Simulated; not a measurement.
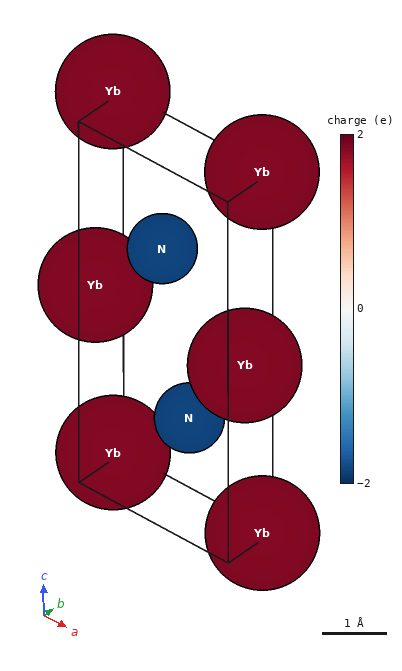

Spheres-only representation of a periodic structure, projected slightly off an axis. The cell (the run's own, in a reduced setting) is outlined; an atom on or near a face, edge or corner is repeated at each equivalent position. The atoms of this YbN cell are coloured by their Bader charge.

Calculation details: unnamed code, DFT, PAW plane waves, r2SCAN; cutoff 500 eV, k-points about 0.38 Å⁻¹ apart, Methfessel-Paxton smearing of 0.063 eV, collinear spins. The state is ferromagnetic.

> Interpret the colouring.

Most positive: Yb; most negative: N. Charges: about Yb +1.8 e; N -1.8 e.

The model is a known structure type with the cell strained and the atoms shaken on purpose; its atoms and cell weren't optimised. It was run through an electronic-structure code as a DFT input.

At this level of theory the cell isn't at rest (compressed, at 8 GPa and force components up to 1.4 eV/Å), so its distances can differ from those at equilibrium, the more so the softer the solid, and its magnetic state may change on relaxation.

The run behind this (4 atoms in its input) took 7 min of wall time on one thread (processor not recorded). The program was a development build.
